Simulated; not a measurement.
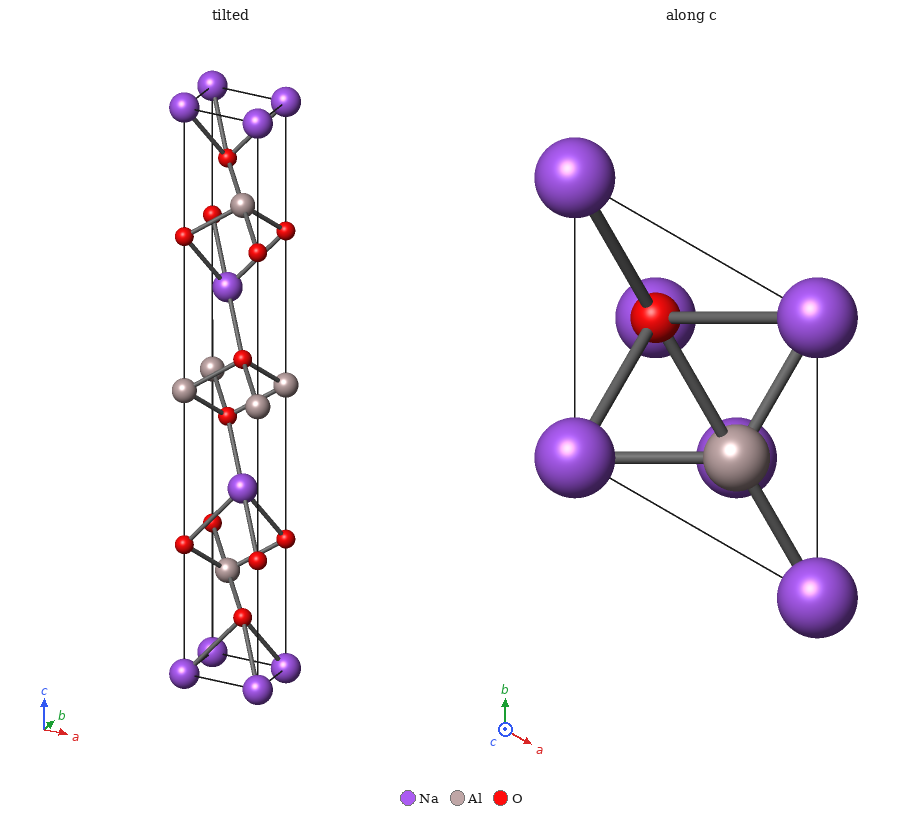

Shown here is a ball-and-stick view of the crystal, taken slightly off an axis and along the c axis. One conventional unit cell is framed, with atoms on its boundary repeated.

NaAlO₂, space group R-3m (No. 166), a = 2.948 Å, b = 2.948 Å, c = 16.299 Å, α = 90.00°, β = 90.00°, γ = 120.00°. The model was built from a structure type filled with these elements by a generator (whether the compound takes this form wasn't checked). The cell was then strained or its atoms displaced on purpose. It went into a calculation with the program.

This one geometry was computed with an electronic-structure code (DFT, plane waves, PAW) at three levels of theory: HSE06, PBE and r2SCAN. It was relaxed with r2SCAN and then strained.

Which level gives the highest pressure at this volume, and what does that say about its equilibrium volume?

Highest: PBE (-5.2 GPa), which points to the largest equilibrium volume. Lowest, with the smallest volume: HSE06 (-11.0 GPa) and r2SCAN (-10.9 GPa). Levels within 0.5 GPa of each other can't be told apart.

How does the band gap change with the level of theory?

PBE: a gap of 4.24 eV, indirect; r2SCAN: a gap of 5.00 eV, indirect; HSE06: a gap of 5.93 eV, indirect.

Collect the results in a table.

| level | cutoff (eV) | k-mesh of the run's cell | gap (eV) | pressure (GPa) |
| --- | --- | --- | --- | --- |
| HSE06 | 420 | 8×8×8 | 5.93 | -11.0 |
| PBE | 420 | 10×10×10 | 4.24 | -5.2 |
| r2SCAN | 500 | 10×10×10 | 5.00 | -10.9 |

Gaps are taken on the k-mesh or band path of each run.

Wall time of the runs with 4 atoms in the input: PBE single point, 1.3 s; r2SCAN single point, 2.6 s; HSE06 single point, 67 s. They ran on 4 threads (processor not recorded). Each time covers all that its run computed. The program was a development build.
